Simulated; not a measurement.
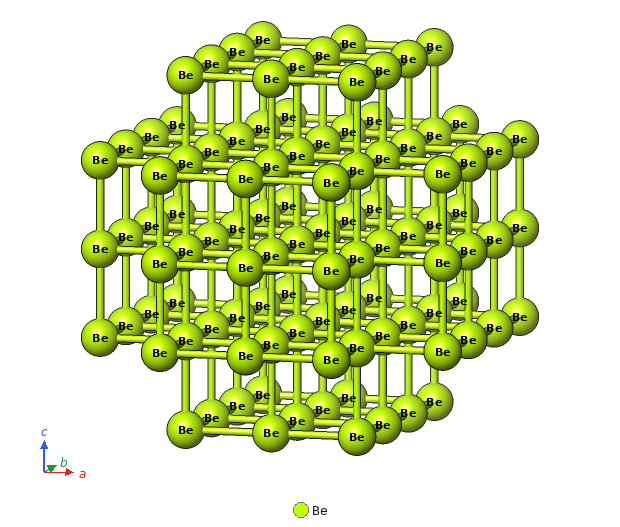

The compound is Be (space group Pm-3m, No. 221), taken as the end point of a relaxation with DFT, PBE, PAW with the program's default frozen-core files, scalar-relativistic; the starting structure was generated, so it need not be a known form of this composition.

Bonds are taken as Be–Be below 2.4 Å; no other contact counts. The graph is simplified in the usual way: terminal and isolated atoms are pruned, two-connected atoms become edges.

What kind of net remains, and which atoms are its nodes?

Answer. A uninodal 6-connected, three-periodic net: Be is a 6-connected node.

Name the underlying net.

Answer. It is the pcu net, known from NaCl, ReO3 and the B-X framework of perovskite.

Is the net interpenetrated?

Answer. It is a single net, without interpenetration.

How many nodes does the smallest cycle have?

Answer. Four.

Timing: the run behind this needed 2.7 s of wall time on one thread (processor not recorded). The program was a development build.
